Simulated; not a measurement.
```
CELL_PARAMETERS angstrom
3.46971 0.00000 0.00000
0.00000 5.81365 0.00000
0.00000 0.00000 5.74628
ATOMIC_POSITIONS crystal
Zr 0.00000 0.00000 0.02200
Si 0.50000 0.25257 0.44188
O 0.50000 0.00000 0.60935
O 0.50000 0.00000 0.20361
O 0.00000 0.26566 0.34306
O 0.00000 0.29459 0.88382
Si 0.00000 0.50000 0.07890
Si 0.50000 0.74743 0.44188
O 0.50000 0.50000 0.58564
O 0.50000 0.50000 0.16298
O 0.00000 0.73434 0.34306
O 0.00000 0.70541 0.88382
```

Space group Pmm2; a cell that goes back to a database of computed crystals (as listed there, or changed since), not necessarily the ambient phase; started from the tetragonal host prototype, which need not be the ambient phase.

Level of theory: DFT, r2SCAN, plane waves, PAW.

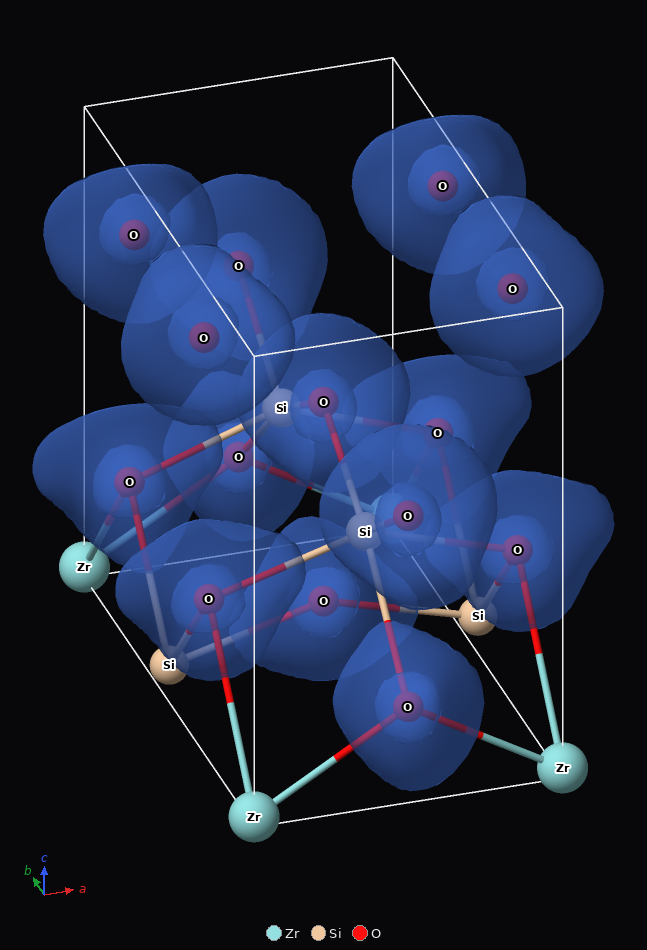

ZrSi$_{3}$O$_{8}$. Isosurface of the ELF at 0.7 (blue), seen at an oblique angle. Only the valence region is drawn (cores and ρ < 0.01 e/Å³ removed). Sticks mark near contacts.

### Where are the electrons localised?

The ELF exceeds this value in seven regions on O in which the atom's valence shell and bonds are merged and one region wrapped around O (its valence shell), counted in one cell of 12 atoms. Any copies at cell faces, edges or corners count once. Along the contacts the grid gives the following. Si–O (1.64 Å): the ELF peaks at about 0.85 between the atoms. Zr–O (1.89 Å): the ELF peaks at about 0.80 in the valence shell of O, 0.5 Å from its nucleus, and drops to about 0.30 between the two atoms.

### Does the calculation give a band gap?

It is gapped, with a Kohn–Sham gap of 4.4 eV on the k-point mesh, an upper bound to the gap of this method.

Run time: the r2SCAN relaxation behind this (12 atoms in its input) took 37 s of wall time on one NVIDIA H100 GPU, with 2 threads of AMD EPYC 7R13 (Zen 3). The machine was shared, and the program was a development build.
